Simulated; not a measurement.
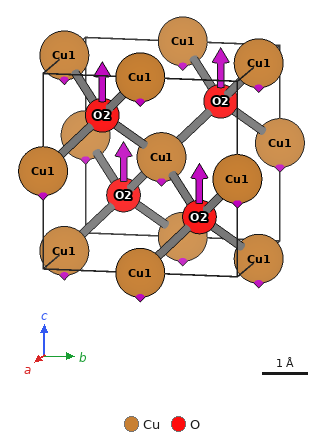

The lowest optical mode of a crystal of CuO (a generated structure), space group F-43m (No. 216), at the zone centre. Displacements are drawn as purple arrows; their common scale and sign are arbitrary. The picture is a ball-and-stick view of the conventional cell (4 times the calculation's cell), seen slightly off an axis. Lengths and directions refer to the drawn axes.

These are results of an electronic-structure code, DFT PBE+D3(BJ), scalar-relativistic, plane waves, PAW, not measurements. Settings: plane-wave cutoff 420 eV; k-point mesh 22 × 22 × 22; occupations fermi dirac; smearing width 0.15 eV; no spin polarisation.

The frequencies depend somewhat on the k-mesh and the smearing.

**Is the structure stable against all modes at this point?**

Yes: this softest mode has a real frequency, and so have all others here. That speaks for this wave vector alone: the rest of the zone isn't judged here. This is the T₂ mode (triply degenerate; one member of the set is drawn) at 330 cm⁻¹, the only optical level, infrared- and Raman-active by symmetry. The O sublattice moves against the Cu sublattice, along c; the kinetic energy is shared as O 80 %, Cu 20 %. In this calculation the crystal has no gap, so free carriers would screen its infrared response.

Time and hardware: the PBE+D3(BJ) phonon run behind this took 3.3 min on one thread of Arm Neoverse N1, with a peak memory of 1.1 GiB. Launch command: `dft run input.yaml --threads 1 --pin off --max-ram 2560MiB --backend cpu --events-out ev --progress --plain --runs-dir out`. The host was shared, so the time is rough. The program was a development build.
